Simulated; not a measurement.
## SiC: a changed input and its effect

System: SiC (P6/mmm, 4 atoms in the cell).
Method of run A: DFT PBE, scalar-relativistic, plane waves, PAW, no spin polarisation.

The structure was made by a generator, so it may or may not be a known phase. Text and figures count atoms from 1; the logs count them from 0 in places.

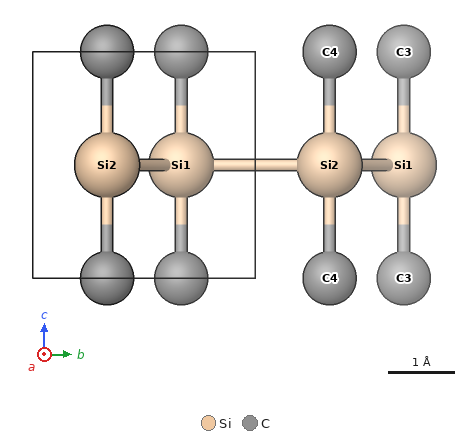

The structure as given in the input (ball-and-stick view of the cell of the calculation, repeated 1 × 2 × 1, along the a axis; atoms are numbered from 1 in the order of the input). An atom can appear more than once, as a periodic image.

## Input, run A
```yaml
crystal:
  lattice:
    - [3.92369891, 0.0, 0.0]
    - [-1.96184946, 3.39802294, 0.0]
    - [0.0, 0.0, 3.45636682]
  atoms:
    - { symbol: Si, position: [0.33333333, 0.66666667, 0.5] }
    - { symbol: Si, position: [0.66666667, 0.33333333, 0.5] }
    - { symbol: C, position: [0.33333333, 0.66666667, 0.0] }
    - { symbol: C, position: [0.66666667, 0.33333333, 0.0] }
basis:
  ecutwfc: 420
kpoints:
  mp_grid: { grid: [6, 6, 6] }
hamiltonian:
  xc: pbe
scf:
  occupations: { method: gaussian, width: 0.1 }
  lower_state_search: "off"
output:
  forces: true
  stress: true
  eigenvalues: true
```

Command:
```bash
dft run input.yaml --threads 1 --pin off --max-ram 2560MiB --backend cpu --events-out ev --progress --plain --runs-dir out
```

Hardware: 1 thread of Intel Xeon (Sapphire Rapids), 16 GiB of memory available, shared host.

## Output, shortened to warnings, some set-up lines, iterations and results (run A)
```
Basis set: ecut = 420 eV, 935 PW (Γ), exchange–correlation on 54×54×48 points (8 copies of the dense FFT grid, shifted against one another)
Symmetry: 24 space group operations
k-points: 28 of 216
Initial density: superposition of atomic densities (neutral atoms: chi_scale 0, normalization atom), corrected by the library's trained network
[...]
SCF iter   1: F=—  HF=-1764.196185 eV  |F-HF|=—  |Δ(HF+E_count)|=         —  Δρ=1.10e-2  dr2=1.24e-1  ethr=1.77e-3  ⟨swp⟩=5.7  Hψ=2409  notcnv=0
SCF iter   2: F=—  HF=-1764.181052 eV  |F-HF|=—  |Δ(HF+E_count)|=   1.51e-2  Δρ=7.11e-3  dr2=5.41e-2  ethr=7.78e-4  ⟨swp⟩=1.1  Hψ=564  notcnv=0
SCF iter   3: F=—  HF=-1764.170176 eV  |F-HF|=—  |Δ(HF+E_count)|=   1.09e-2  Δρ=7.96e-4  dr2=1.63e-4  ethr=3.38e-4  ⟨swp⟩=2.6  Hψ=624  notcnv=0
SCF iter   4: F=—  HF=-1764.170254 eV  |F-HF|=—  |Δ(HF+E_count)|=   7.79e-5  Δρ=1.07e-4  dr2=6.34e-6  ethr=1.02e-6  ⟨swp⟩=2.0  Hψ=574  notcnv=0
SCF iter   5: F=—  HF=-1764.170572 eV  |F-HF|=—  |Δ(HF+E_count)|=   3.18e-4  Δρ=1.10e-5  dr2=3.52e-8  ethr=6.25e-10  ⟨swp⟩=4.9  Hψ=2082  notcnv=0
SCF iter   6: F=-1764.170572 eV  HF=-1764.170572 eV  |F-HF|=8.44e-11  |Δ(HF+E_count)|=   3.23e-8  Δρ=2.11e-6  dr2=2.14e-9  ethr=2.20e-10  ⟨swp⟩=2.3  Hψ=1184  notcnv=0
SCF 1 converged in 6 iterations: F = -1764.170572 eV  dr2 = 2.14e-9
SCF converged after 6 iterations
Free energy (F): -1764.170572 eV
Harris-Foulkes:  -1764.170572 eV  (|F-HF|=8.44e-11)
Internal energy: -1764.150219 eV  (E = F + TS)
E sigma→0 (E₀):  -1764.160395 eV
Entropy (-TS):   -0.020353 eV (-5.088 meV/atom)
Fermi energy:    8.849822 eV
--- Per-component energies (eV) ---
  E_band       = 32.376509
  E_kinetic    = 267.605850
  E_local      = -281.253821  (includes V_loc(G=0)·N_el)
  E_nonlocal   = 113.105198
  E_hartree    = 83.718103
  E_xc         = -210.615281
  E_vxc        = -217.840159  (∫ρ·V_xc dr)
  E_paw        = -1223.192617  (= ΣΔE_a)
  E_vpaw       = -16.677128  (= ΣTr[D̂ρ^β])
  E_aug_tail   = 0.000020  (compensation charges beyond the density's cutoff)
  E_ewald      = -513.517671
  E_smearing   = -0.020353  (= −TS)
  E_closure    = 0.000000  (closes the sum)
  Σ components = -1764.170572   (vs F -1764.170572, Δ=0.00e0)
--- Forces (eV/Å), atoms counted from 1 ---
  atom   1  Si     0.00000000     0.00000000    -0.00000000
  atom   2  Si    -0.00000000    -0.00000000     0.00000000
  atom   3  C     -0.00000000     0.00000000    -0.00000000
  atom   4  C      0.00000000    -0.00000000     0.00000000
  max |Σ_I F_I| component: 7.40e-17 eV/Å
--- Stress (GPa, compression-positive) ---
       25.382273       0.000000       0.000000
       -0.000000      25.382273      -0.000000
        0.000000      -0.000000      81.987985
  P = ⅓ Tr σ = 44.2508 GPa (442.508 kbar)
```

The input of run B differs as follows (lines with − go, lines with + come):
```diff
-    - { symbol: C, position: [0.33333333, 0.66666667, 0.0] }
-    - { symbol: C, position: [0.66666667, 0.33333333, 0.0] }
+    - { symbol: C, position: [0.33333333, 0.66666667, 0.0], spin: 1.0 }
+    - { symbol: C, position: [0.66666667, 0.33333333, 0.0], spin: 1.0 }
+  populations: true
+magnetization:
+  spin_polarized: true
```

Predict how the results change.

The energy is the same within 0.01 meV per atom. With spin allowed, the absolute moment of the cell comes to 0.00 μB. The SCF takes 19 iterations against 6. On the same kind of shared host run B took about 3.2 times as long. The two runs start from different initial densities, which also moves the count.

## Output, shortened to warnings, some set-up lines, iterations and results (run B)
```
WARN: the starting moments were not kept: the SCF closed with an absolute magnetisation of 5.4e-6 μB, where they sum to 2 μB in size (2 sites). That is at most 0.1 of that sum. Measured as dr2_m measures the in/out step, that magnetisation stands 3.1e-12 eV from none, at or under the dr2_threshold of 1.0e-7 eV: it is no larger than a step whose dr2_m would equal this threshold. The system may …
Basis set: ecut = 420 eV, 935 PW (Γ), exchange–correlation on 54×54×48 points (8 copies of the dense FFT grid, shifted against one another)
Symmetry: 24 space group operations
k-points: 28 of 216
Initial density: superposition of atomic densities (chi_scale 0.1, normalization cell)
[...]
SCF iter   1: F=—  HF=-1765.245769 eV  |F-HF|=—  |Δ(HF+E_count)|=         —  Δρ=6.13e-2 (↑3.88e-2 ↓6.13e-2)  dr2=4.41e0  dr2_m=1.27e-1  M=1.243 μB ∫|m|=1.243 μB  β_m=0.30  …
SCF iter   2: F=—  HF=-1764.612227 eV  |F-HF|=—  |Δ(HF+E_count)|=   6.34e-1  Δρ=4.41e-2 (↑2.81e-2 ↓4.41e-2)  dr2=1.89e0  dr2_m=1.15e-1  M=1.029 μB ∫|m|=1.029 μB  β_m=0.30  …
SCF iter   3: F=—  HF=-1764.049988 eV  |F-HF|=—  |Δ(HF+E_count)|=   5.62e-1  Δρ=1.92e-2 (↑1.43e-2 ↓1.92e-2)  dr2=1.34e-1  dr2_m=9.39e-2  M=0.841 μB ∫|m|=0.841 μB  β_m=0.30  …
SCF iter   4: F=—  HF=-1764.055929 eV  |F-HF|=—  |Δ(HF+E_count)|=   5.94e-3  Δρ=1.47e-2 (↑1.47e-2 ↓1.23e-2)  dr2=1.42e-2  dr2_m=7.24e-2  M=0.695 μB ∫|m|=0.695 μB  β_m=0.30  …
SCF iter   5: F=—  HF=-1764.092914 eV  |F-HF|=—  |Δ(HF+E_count)|=   3.70e-2  Δρ=1.13e-2 (↑1.09e-2 ↓1.13e-2)  dr2=3.93e-4  dr2_m=5.17e-2  M=0.594 μB ∫|m|=0.594 μB  β_m=0.30  …
[... 10 lines ...]
SCF iter  16: F=-1764.170572 eV  HF=-1764.170572 eV  |F-HF|=3.73e-10  |Δ(HF+E_count)|=   1.59e-7  Δρ=4.40e-6 (↑2.41e-6 ↓4.40e-6)  dr2=9.11e-9  dr2_m=3.50e-9  M=-0.001 μB …
SCF iter  17: F=-1764.170572 eV  HF=-1764.170572 eV  |F-HF|=9.81e-10  |Δ(HF+E_count)|=   9.19e-9  Δρ=1.45e-6 (↑1.45e-6 ↓1.14e-6)  dr2=3.75e-10  dr2_m=6.32e-10  M=-0.000 μB …
SCF iter  18: F=-1764.170572 eV  HF=-1764.170572 eV  |F-HF|=4.96e-11  |Δ(HF+E_count)|=   2.94e-9  Δρ=2.82e-7 (↑2.45e-7 ↓2.82e-7)  dr2=6.84e-12  dr2_m=2.76e-11  M=-0.000 μB …
SCF iter  19: F=-1764.170572 eV  HF=-1764.170572 eV  |F-HF|=9.09e-13  |Δ(HF+E_count)|=  1.07e-10  Δρ=3.32e-8 (↑3.07e-8 ↓3.32e-8)  dr2=8.54e-14  dr2_m=4.11e-13  M=-0.000 μB …
SCF 1 converged in 19 iterations: F = -1764.170572 eV  dr2 = 8.54e-14
SCF converged after 19 iterations
Magnetization: -0.0000 μB (8.0000 up, 8.0000 down)
Absolute magnetization: 0.0000 μB (∫|ρ↑−ρ↓|)
Spin contamination: 0.0000 ħ² per cell (⟨S²⟩ above its minimum at these occupations)
Per-site moments (μB) at R_I (Å): [(-1.643437558687943e-7, 0.712875656625), (-1.6434375586538425e-7, 0.712875656625), (-8.872489700268906e-7, 0.712875656625), (-8.872489700255973e-7, 0.712875656625)]
Free energy (F): -1764.170572 eV
Harris-Foulkes:  -1764.170572 eV  (|F-HF|=9.09e-13)
Internal energy: -1764.150219 eV  (E = F + TS)
E sigma→0 (E₀):  -1764.160395 eV
Entropy (-TS):   -0.020353 eV (-5.088 meV/atom)
Fermi energy:    8.849813 eV
--- Per-component energies (eV) ---
  E_band       = 32.376373
  E_kinetic    = 267.606018
  E_local      = -281.254182  (includes V_loc(G=0)·N_el)
  E_nonlocal   = 113.105198
  E_hartree    = 83.718321
  E_xc         = -210.615292
  E_vxc        = -217.840176  (∫ρ·V_xc dr)
  E_paw        = -1223.192631  (= ΣΔE_a)
  E_vpaw       = -16.677144  (= ΣTr[D̂ρ^β])
  E_aug_tail   = 0.000020  (compensation charges beyond the density's cutoff)
  E_ewald      = -513.517671
  E_smearing   = -0.020353  (= −TS)
  E_closure    = -0.000000  (closes the sum)
  Σ components = -1764.170572   (vs F -1764.170572, Δ=0.00e0)
--- Forces (eV/Å), atoms counted from 1 ---
  atom   1  Si     0.00000000     0.00000000    -0.00000000
  atom   2  Si     0.00000000    -0.00000000     0.00000000
  atom   3  C      0.00000000     0.00000000    -0.00000000
  atom   4  C     -0.00000000    -0.00000000     0.00000000
  max |Σ_I F_I| component: 7.40e-17 eV/Å
--- Stress (GPa, compression-positive) ---
       25.382555       0.000000       0.000000
        0.000000      25.382555      -0.000000
        0.000000      -0.000000      81.987325
  P = ⅓ Tr σ = 44.2508 GPa (442.508 kbar)
--- Löwdin populations: 4 sites ---
  site symbol       q [e]    m [muB]
     0     Si      3.4135    -0.0000
     1     Si      3.4135    -0.0000
     2      C      4.4532    -0.0000
     3      C      4.4532    -0.0000
  spilling = 0.016651 (of n_electrons = 16.000000)
```

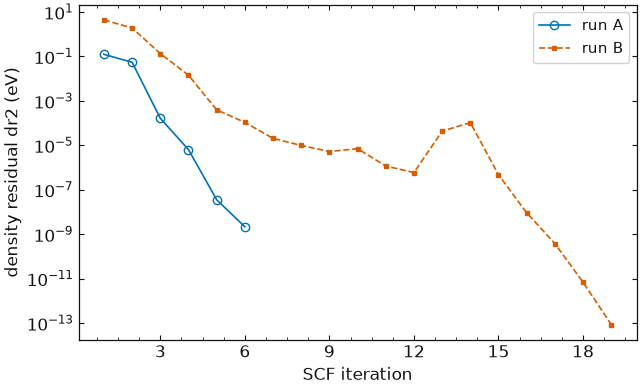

Convergence of the two runs: density residual dr2 against the SCF iteration. Run A takes 6 iterations in all, and run B takes 19.

## The two runs side by side

```tsv
quantity	run A	run B
outcome	converged	converged
free energy per atom (eV)	−441.0426	−441.0426
energy per atom, smearing taken to zero (eV)	−441.0401	−441.0401
gap on the mesh (eV)	0.00	0.00
pressure (GPa)	44.25	44.25
largest force (eV/Å)	0.000	0.000
SCF iterations	6	19
irreducible k-points	28	28
plane waves at Γ	935	935
net moment of the cell (μB)	–	0.00
absolute moment of the cell (μB)	–	0.00
wall time (shared host)	2.1 s	6.8 s
```

For run B: Warnings: starting moments were lost or changed.
